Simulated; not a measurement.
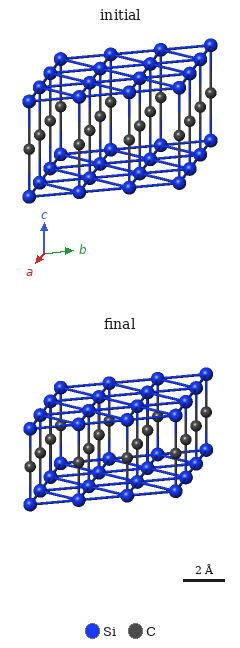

The structure of solid SiC (a generated structure, set up in P6/mmm) (coarse preliminary run) before (top) and after (bottom) a relaxation, at one scale.

The picture is a ball-and-stick view of the cell of the calculation, repeated 3 × 3 × 1 with one cell outlined, seen slightly off an axis.

Level of theory: DFT PBE, scalar-relativistic, plane waves, PAW. Set-up: plane-wave cutoff 420 eV; k-point mesh 6 × 6 × 4; occupations gaussian; smearing width 0.1 eV; no spin polarisation; cell and atoms relaxed; force threshold 0.04 eV/Å; at most 70 steps.

### Summarise the run.

No atom moves by more than 0.005 Å relative to the cell. The drawn cell changes as follows: a = b 2.582 → 2.504 Å (−3.0 %), c 4.850 → 3.852 Å (−20.6 %); the volume changes by −25.3 %. Among the contacts that change: C–Si 2.425 → 1.926 Å, Si–Si 2.582 → 2.504 Å. The space group stays P6/mmm (No. 191). After 6 accepted moves (7 points after the start) the energy has fallen by 681 meV per atom. All forces vanish by symmetry, so only the cell relaxes. Pressure: −23.56 GPa at the start and 0.12 GPa at the end. The SCF was repeated once at an unchanged geometry on a basis and grid sized afresh for the cell, which shifted the energy by 1.2 meV per atom at most.

Limits of the set-up: the k-point mesh may be coarse for a cell with partly filled bands.

Run time: the PBE cell relaxation behind this (2 atoms in its input) took 6.2 s (wall time) on one thread of Intel Xeon at 2.7 GHz, with a peak memory of 0.3 GiB. The command was `dft run input.yaml --threads 1 --pin off --max-ram 2560MiB --backend cpu --events-out ev --progress --plain --runs-dir out`. The host was shared, so the time is rough. The program was a development build.
